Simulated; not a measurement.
Structure data:

```cif
data_structure
_symmetry_space_group_name_H-M 'P 1'
_symmetry_Int_Tables_number 1
_cell_length_a 6.2023
_cell_length_b 6.2023
_cell_length_c 6.2023
_cell_angle_alpha 90.000
_cell_angle_beta 90.000
_cell_angle_gamma 90.000
_cell_volume 238.59
loop_
_atom_site_label
_atom_site_type_symbol
_atom_site_fract_x
_atom_site_fract_y
_atom_site_fract_z
_atom_site_occupancy
Y1 Y 0.50000 0.00000 0.00000 1
Sb1 Sb 0.00322 0.00000 0.00000 1
Sb2 Sb 0.50322 0.50000 0.00000 1
Sb3 Sb 0.50322 0.00000 0.50000 1
Y2 Y 0.00000 0.50000 0.00000 1
Y3 Y 0.00000 0.00000 0.50000 1
Y4 Y 0.50000 0.50000 0.50000 1
Sb4 Sb 0.00322 0.50000 0.50000 1
```

### Describe what this structure looks like.

The stoichiometry is YSb. Strictly the space group is I4mm (No. 107, within 0.01 Å). It is a distorted form of a face-centred cubic structure, space group Fm-3m (No. 225) within 0.25 Å: rock salt (NaCl type). It has 8 atoms to the cell (4 Y, 4 Sb). Y is coordinated by six Sb in an octahedral arrangement at 3.08 to 3.12 Å. Sb is linked to six Y in an octahedral arrangement at 3.08 to 3.12 Å. The bonds build a three-dimensional framework.

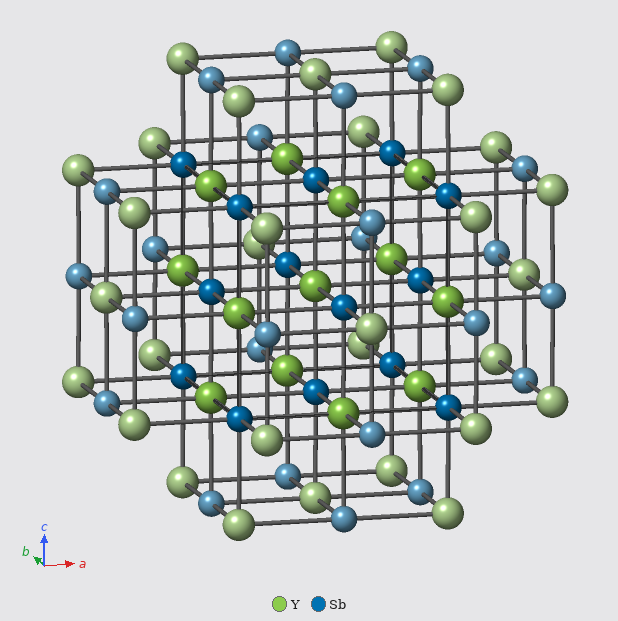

An orthographic ball-and-stick view of the structure, slightly off an axis. The wireframe shows the drawn cell (a repeat of the simulation cell). Bonds that leave the box are completed with the atoms at their other ends, in fainter colours. Colours: yttrium green, antimony blue.

Starting structure: a structure type known for this compound. The cell was then strained or its atoms displaced on purpose. An electronic-structure calculation with the program was run on it.

Run time: the PBE single point with spin-orbit coupling behind this (2 atoms in its input) needed 13 s on 4 threads of Arm Neoverse V2, with a peak memory of 0.79 GiB. Command: `dft run input.yaml --threads 4 --pin off --max-ram 7168MiB --backend cpu --events-out ev --progress --plain --runs-dir out`. The host was shared with other jobs. The program was a development build.
